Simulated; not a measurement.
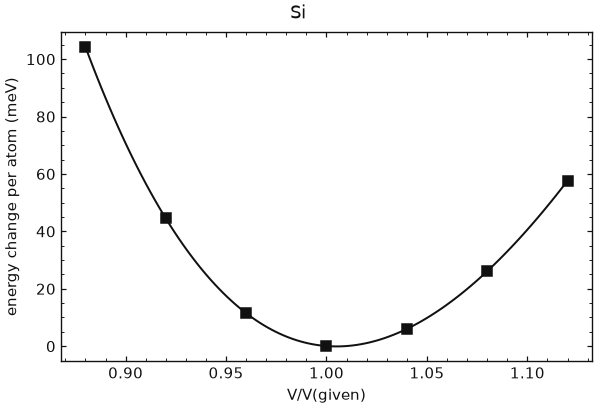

The figure shows the energy change per atom against V/V(given) for Si, space group Pm-3m (No. 221).

Structure:
```
CELL_PARAMETERS angstrom
2.52265 0.00000 0.00000
0.00000 2.52265 0.00000
0.00000 0.00000 2.52265
ATOMIC_POSITIONS crystal
Si 0.00000 0.00000 0.00000
```

Calculation: plane-wave DFT, scalar-relativistic PAW made under PBE with cores redone for the functional, no dispersion; the given relaxed cell is scaled uniformly, energy at zero smearing counts from the unscaled cell, pressure at the given Fermi-Dirac smearing is positive in compression. Level: r2SCAN, no spin polarisation.

```csv
setting,value
wave cutoff,500 eV
smearing width,0.1 eV
k mesh,14×14×14
```

V(given) is 16.05 Å³/atom.

From this curve and the settings, what does the calculation give for the pressure at the same points?

The pressure falls from 18.56 GPa at V/V(given) 0.88 to −9.00 GPa at 1.12, and changes sign near 1.01.

| V/V(given) | pressure (GPa) |
| --- | --- |
| 0.88 | 18.56 |
| 0.92 | 11.28 |
| 0.96 | 5.36 |
| 1.00 | 0.55 |
| 1.04 | −3.34 |
| 1.08 | −6.48 |
| 1.12 | −9.00 |

Timing: 7 timed runs behind this (r2SCAN equation of state) took 2.9 to 3.6 s of wall time each (median 3.5 s), on one thread of Intel Xeon Platinum 8259CL (Skylake/Cascade Lake). The hosts were shared, so the times are rough. The program was a development build.
